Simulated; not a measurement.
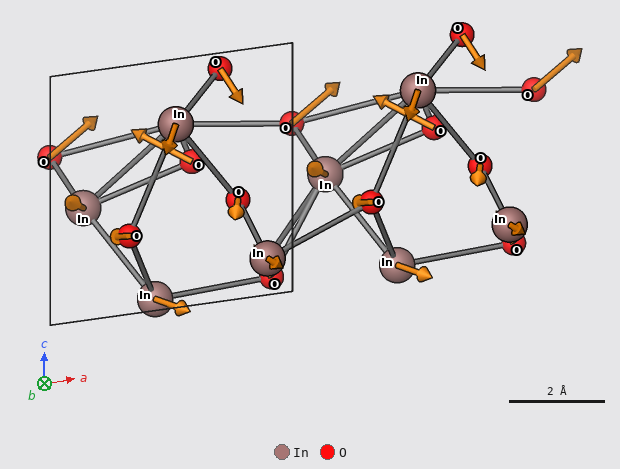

This is a relaxation of an amorphous cell of composition In$_{2}$O$_{3}$ (coarse preliminary run). The starting structure is drawn; orange arrows show the displacements (the part carried along by the change of the cell is left out), at their true length.

A ball-and-stick model of the cell of the calculation, repeated 2 × 1 × 1 with one cell outlined, seen along the b axis.

Case: atoms packed at random at 1.16 times the crystal's volume.

Method: DFT PBE, scalar-relativistic, plane waves, PAW. Set-up: plane-wave cutoff 420 eV; k-point mesh 3 × 2 × 3; occupations gaussian; smearing width 0.1 eV; mesh shifted by (0, 0.5, 0); no spin polarisation; cell and atoms relaxed; force threshold 0.04 eV/Å; at most 70 steps.

Describe the change and its energy.

Over 22 accepted moves (26 points after the start) the energy falls by 1216 meV per atom. Largest force component: 3.3 eV/Å at the start, 0.0066 eV/Å at the end. The pressure goes from −3.46 to 0.03 GPa. The line search rejected the trial step at point 18 of the run, counted from 0. The SCF was repeated 3 times at an unchanged geometry on a basis and grid sized afresh for the cell, which shifted the energy by 44.6 meV per atom at most. An O atom moves most relative to the cell: 1.60 Å along [3 2 2]. Largest moves by element: O 1.60 Å, In 1.45 Å. Cell: a 5.172 → 5.473 Å (+5.8 %), b 5.714 → 5.752 Å (+0.7 %), c 5.260 → 5.473 Å (+4.0 %), α 87.0° → 73.5°, β 82.2° → 101.9°, γ 92.5° → 106.5°. Volume +2.1 %. Near-neighbour distances that change, for instance: In–O 2.181 → 4.739 Å, In–O 4.396 → 2.268 Å, In–O 4.155 → 2.268 Å, In–O 2.457 → 4.081 Å. New near contacts form: In–O (3.11 → 2.27 Å), In–O (3.37 → 2.24 Å), In–O (3.82 → 2.24 Å), In–O (4.15 → 2.27 Å). Near contacts open: In–In (2.72 → 4.25 Å), In–In (2.76 → 3.78 Å), In–O (2.18 → 4.74 Å), In–O (2.46 → 4.08 Å). Among the angles between lasting bonds that change: O–In–O 70.4° → 143.6°, In–O–In 97.8° → 152.9°, In–O–In 75.6° → 127.3°.

Limits of the set-up: the periodic images lie only 5.2 Å apart, so the values are limited by the cell's size.

The PBE cell relaxation behind this (10 atoms in its input) took 2.3 min (wall time) on 2 threads of Arm Neoverse V2, with a peak memory of 0.42 GiB. Command: `dft run input.yaml --threads 2 --pin off --max-ram 5120MiB --backend cpu --events-out ev --progress --plain --runs-dir out`. The host was shared with other jobs. The program was a development build.
